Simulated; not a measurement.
Input file:

```
crystal:
  lattice:
    - [4.3711138001, -2.5728838969, 0.0009338792]
    - [4.3711138001, 2.5728838969, 0.0009338792]
    - [-2.8665798355, 0.0, 8.3546568893]
  atoms:
    - { symbol: Si, position: [0.8499990144, 0.4003454386, 0.1253466947] }
    - { symbol: Si, position: [0.4003454386, 0.8499990144, 0.6253466947] }
    - { symbol: Si, position: [0.47929968, 0.0202842956, 0.0001545324] }
    - { symbol: Si, position: [0.0202842956, 0.47929968, 0.5001545324] }
    - { symbol: O, position: [0.5746263242, 0.6985686806, 0.0525126928] }
    - { symbol: O, position: [0.2537945202, 0.129598634, 0.5261308156] }
    - { symbol: O, position: [0.7163693935, 0.1578707631, 0.1088652959] }
    - { symbol: O, position: [0.1578707631, 0.7163693935, 0.6088652959] }
    - { symbol: O, position: [0.129598634, 0.2537945202, 0.0261308156] }
    - { symbol: O, position: [0.6985686806, 0.5746263242, 0.5525126928] }
    - { symbol: O, position: [0.9707281877, 0.4982601337, 0.313013543] }
    - { symbol: O, position: [0.4982601337, 0.9707281877, 0.813013543] }
basis:
  ecutwfc: 420
kpoints:
  mp_grid: { grid: [6, 6, 4] }
  band_path:
    path:
      - [[0.0, 0.0, 0.0], [-0.34679829, 0.34679829, 0.0]]
      - [[-0.65320171, -0.34679829, 0.0], [-0.5, -0.5, 0.0], [0.0, 0.0, 0.0], [-0.5, -0.5, 0.5], [-0.68427526, -0.31572474, 0.5]]
      - [[-0.31572474, 0.31572474, 0.5], [0.0, 0.0, 0.5], [0.0, 0.0, 0.0]]
      - [[-0.5, 0.0, 0.5], [0.0, 0.0, 0.0], [-0.5, 0.0, 0.0]]
    npoints: 10
hamiltonian:
  xc: lda
scf:
  occupations: { method: gaussian, width: 0.02 }
  n_extra_bands: 30
output:
  forces: true
  stress: true
  eigenvalues: true
  populations: true
  dos: { projected: true, de: 0.02, nscf_kmesh: { grid: [9, 9, 6] } }
  bader: false
  write_density: true
  write_potential: true
  elf: true
  volumetric_format: npy
```

Run with:

```sh
dft run input.yaml --threads 1 --pin off --max-ram 2560MiB --backend cpu --events-out ev --progress --plain --runs-dir out
```

Below, planes, directions and counts refer to the conventional cell (a = 8.74 Å, b = 5.15 Å, c = 8.83 Å, α = 90.00°, β = 108.93°, γ = 90.00°).

Space group Cc; a structure generated by program, which may or may not match a known phase; not relaxed (largest force 0.4 eV/Å); computed pressure about −6 GPa in this cell.

Level of theory: DFT LDA, scalar-relativistic, plane waves, PAW.

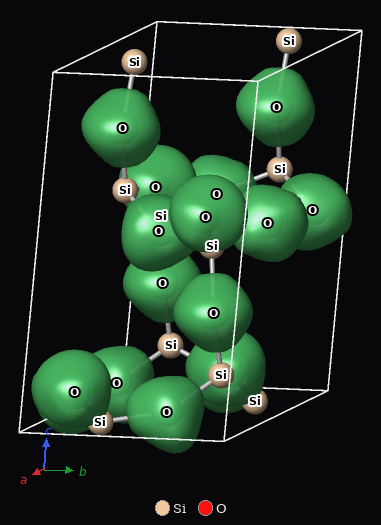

SiO$_{2}$. Isosurface of the electron localisation function at 0.7 (green), seen slightly off an axis. Only the valence region is drawn (cores and ρ < 0.01 e/Å³ removed). Sticks mark near contacts.

In a PAW calculation such maps are meaningful between the atoms, not at the nuclei.

Where are the electrons localised?

The ELF exceeds this value in 16 regions on O in which the atom's valence shell and bonds are merged, counted in one cell of 24 atoms. Any copies at cell faces, edges or corners count once. Along the contacts the grid gives the following. Si–O (1.62 Å): the ELF peaks at about 0.85 between the atoms: a shared but strongly polarised pair.

Does the calculation give a band gap?

It is gapped, with a Kohn–Sham gap of 5.4 eV on the k-point mesh, an upper bound to the gap of this method.

The LDA single point behind this (12 atoms in its input) took 3.1 min (wall time) on one thread of Intel Xeon Platinum 8488C (Sapphire Rapids), with a peak memory of 1.1 GiB. The host was shared, and the program was a development build.
